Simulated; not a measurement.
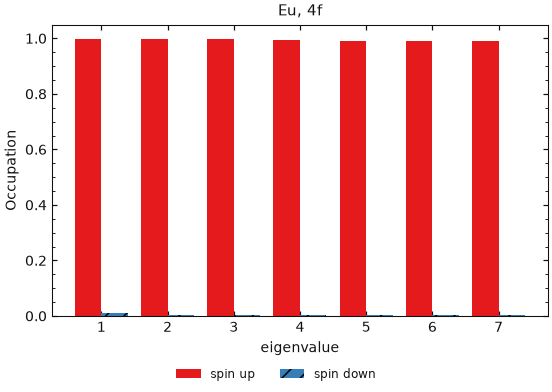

What does the plot show?

Eigenvalues of the local occupation matrix of the f shell (Löwdin-orthogonalised atomic projectors). System: EuF2, space group Fm-3m, 3 atoms in the cell. DFT r2SCAN, scalar-relativistic, plane waves, PAW, spin-polarised, 6×6×6 k mesh, Gaussian smearing of 0.1 eV.

Counting eigenvalues over 0.6 as filled, Eu has 7 filled f states (f⁷), 7 up and 0 down; the eigenvalues sum to 7.0.

The run may have settled in a state above the lowest, so this need not be the ground state. The k mesh is coarse for this system. Spin-orbit coupling is left out, which matters for Eu. Open shells can settle in several states, and this one need not be the lowest.

Run time: the r2SCAN single point behind this took 2.9 s (wall time) on 8 threads of Intel Xeon Platinum 8488C (Sapphire Rapids). Shared host; development build.
